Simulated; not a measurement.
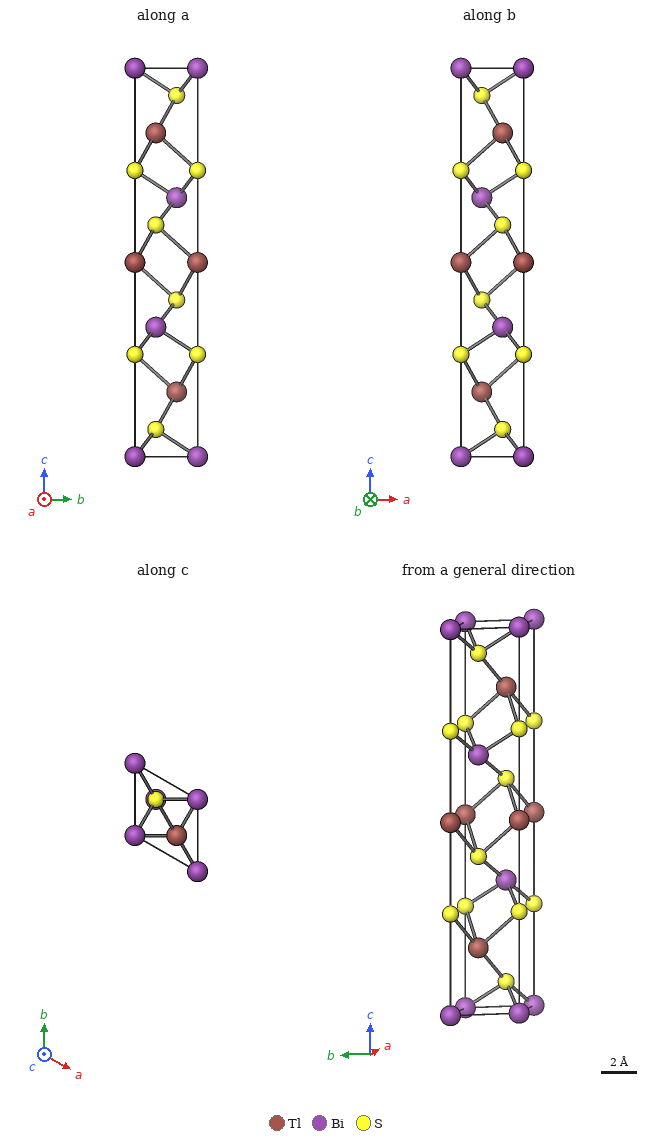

Ball-and-stick representation of a periodic structure, projected along the a axis, along the b axis, along the c axis and from a general direction. Lines trace the edges of the conventional unit cell.

The box has a = 4.16 Å, b = 4.16 Å, c = 22.35 Å, α = 90.00°, β = 90.00°, γ = 120.00°.

Bonds are drawn for Bi–S up to 3.29 Å, S–Tl up to 3.25 Å (cut-off distances).

Question: Count the atoms and give the formula.

Answer: TlBiS$_{2}$. The cell holds 3 Tl, 3 Bi, 6 S, counting shared atoms by their share.

Question: What are the crystal system and the lattice centring?

Answer: Rhombohedral (trigonal R) lattice; the crystal system is trigonal.

Question: Give the space group.

Answer: R-3m (No. 166), with Tl on 3b, Bi on 3a and S on 6c.

Question: Give the prototype.

Answer: Α-NaFeO₂ type.

The model was built from a structure type known for this compound. Earlier steps of the study may have refined or changed the cell and positions. It was run through an electronic-structure code as a DFT input.

The r2SCAN single point behind this (4 atoms in its input) took 53 s of wall time on 2 threads of Arm Neoverse N1, with a peak memory of 0.82 GiB. The host was shared, so the time is rough. The program was a development build.
